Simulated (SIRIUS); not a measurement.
# Energy of NbW along an even scaling of the cell

System: NbW (2 atoms in the cell).
Method: Kohn-Sham DFT of a periodic cell, PBE, dojo-sr-pbe-0.4.1-standard, no spin polarisation (SIRIUS 7.10.0).

The 7 runs differ only in the geometry, by an even scaling of the cell at fixed fractional positions. The structure was made by swapping elements on the sites of another compound; it need not be a known phase.

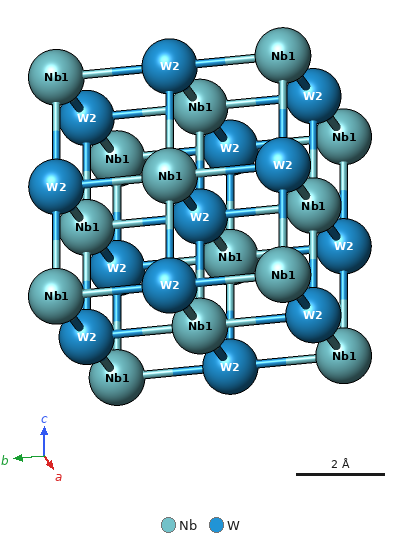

Figure 1. The structure of run 4 (ball-and-stick view of the cell 4 times as large as that of the calculation, set on its symmetry axes, seen at an oblique angle; atoms are numbered from 1 in the order of the input). An atom can appear more than once, as a periodic image.

## Input of run 4
```
{
  "control": {
    "processing_unit": "cpu",
    "verbosity": 2,
    "num_bands_to_print": 22,
    "print_forces": true,
    "print_stress": true
  },
  "parameters": {
    "electronic_structure_method": "pseudopotential",
    "xc_functionals": ["XC_GGA_X_PBE", "XC_GGA_C_PBE"],
    "gk_cutoff": 9.1,
    "pw_cutoff": 18.2,
    "ngridk": [9, 9, 9],
    "shiftk": [0, 0, 0],
    "smearing": "fermi_dirac",
    "smearing_width": 0.0018374661,
    "num_bands": 22,
    "num_mag_dims": 0,
    "num_dft_iter": 100,
    "energy_tol": 1e-08,
    "density_tol": 1e-06
  },
  "iterative_solver": {
    "type": "davidson",
    "min_tolerance": 1e-09,
    "tolerance_scale": [0.1, 0.25]
  },
  "mixer": {
    "type": "anderson",
    "beta": 0.7,
    "max_history": 8
  },
  "settings": {
    "tol_ne": 1e-10,
    "pseudo_grid_cutoff": 6.5
  },
  "unit_cell": {
    "lattice_vectors": [
      [0.0, 0.707106781187, 0.707106781187],
      [0.707106781187, 0.0, 0.707106781187],
      [0.707106781187, 0.707106781187, 0.0]
    ],
    "lattice_vectors_scale": 7.1442869964,
    "atom_coordinate_units": "lattice",
    "atom_types": ["Nb", "W"],
    "atom_files": {
      "W": "W.json",
      "Nb": "Nb.json"
    },
    "atoms": {
      "Nb": [
        [0.0, 0.0, 0.0]
      ],
      "W": [
        [0.5, 0.5, 0.5]
      ]
    }
  }
}
```

Command:
```bash
upf_to_json W.upf
upf_to_json Nb.upf
OMP_NUM_THREADS=1 sirius.scf --input=sirius.json --output=out.json --task=0
```

Lattice vectors (Å) and fractional positions of run 4:
```
   0.000000    2.673284    2.673284
   2.673284    0.000000    2.673284
   2.673284    2.673284    0.000000
Nb  0.000000  0.000000  0.000000
W   0.500000  0.500000  0.500000
```

Run 6 has the same physical settings and fractional positions; its lattice vectors (Å) are:
```
   0.000000    2.708462    2.708462
   2.708462    0.000000    2.708462
   2.708462    2.708462    0.000000
```

## Results, with one run withheld

```csv
run,volume per atom (Å³),"free energy per atom, from the lowest run given (meV)",pressure (GPa)
1,17.958,50.39,13.50
2,18.340,23.65,8.95
3,18.722,7.19,4.86
4,19.104,0.00,1.17
5,19.487,1.18,−2.16
6,19.869,?,?
7,20.251,25.48,−7.89
```

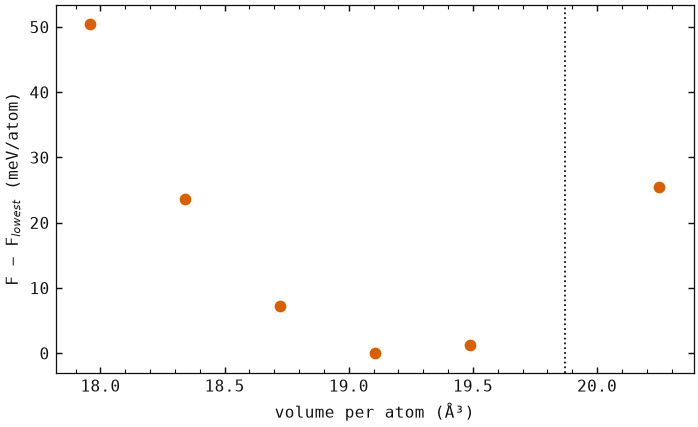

Figure 2. Free energy per atom of the runs given; the dotted line marks run 6.

Estimate the energy of run 6 from the others.

A cubic polynomial in V^(−2/3) (the Birch–Murnaghan form), fitted to the 6 runs given, misses them by under 0.01 meV per atom. With x = V^(−2/3) − 0.14068 Å⁻², it reads F = 1.8119 + 3314.2 x + 1.1884e+06 x² + 6.4672e+05 x³ (meV per atom). At run 6 it gives 9.92 meV per atom, and the run itself gives 9.92. The slope of the fit gives a pressure −dF/dV of −5.14 GPa there, and the run prints −5.17 GPa. The fit has its minimum at 19.237 Å³ per atom, where V d²F/dV² gives 170 GPa: the bulk modulus at this level, since symmetry fixes the shape and the positions.

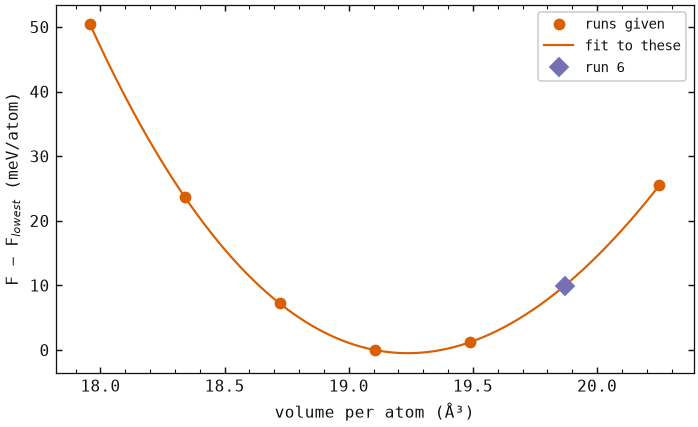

Figure 3. The fit and the withheld run.

## Some lines of the output (run 6)
```
[...]
[find] Efermi                         :       0.60961579
[find] Total energy                   :    -138.05119893 (Ha),    -276.10239785 (Ry)
[find] Free energy (E-TS)             :    -138.05158402 (Ha),    -276.10316805 (Ry)
[find] Efermi                         :       0.60962556
[find] Total energy                   :    -138.05119903 (Ha),    -276.10239805 (Ry)
[find] Free energy (E-TS)             :    -138.05158414 (Ha),    -276.10316828 (Ry)
[find] Efermi                         :       0.60962325
[find] Total energy                   :    -138.05119908 (Ha),    -276.10239816 (Ry)
[find] Free energy (E-TS)             :    -138.05158417 (Ha),    -276.10316834 (Ry)
[find] Efermi                         :       0.60962609
[find] Total energy                   :    -138.05119909 (Ha),    -276.10239819 (Ry)
[find] Free energy (E-TS)             :    -138.05158418 (Ha),    -276.10316836 (Ry)
[find] Efermi                         :       0.60962719
[find] Efermi                         :       0.60962708
```

Notes: Spin–orbit coupling is left out, which matters for W.

Cost: 7 timed runs behind this (PBE single point; inputs of 2 atoms) took 73 to 79 s of wall time each (median 76 s), on one thread of Arm Neoverse V1. The hosts were shared, so the times are rough.
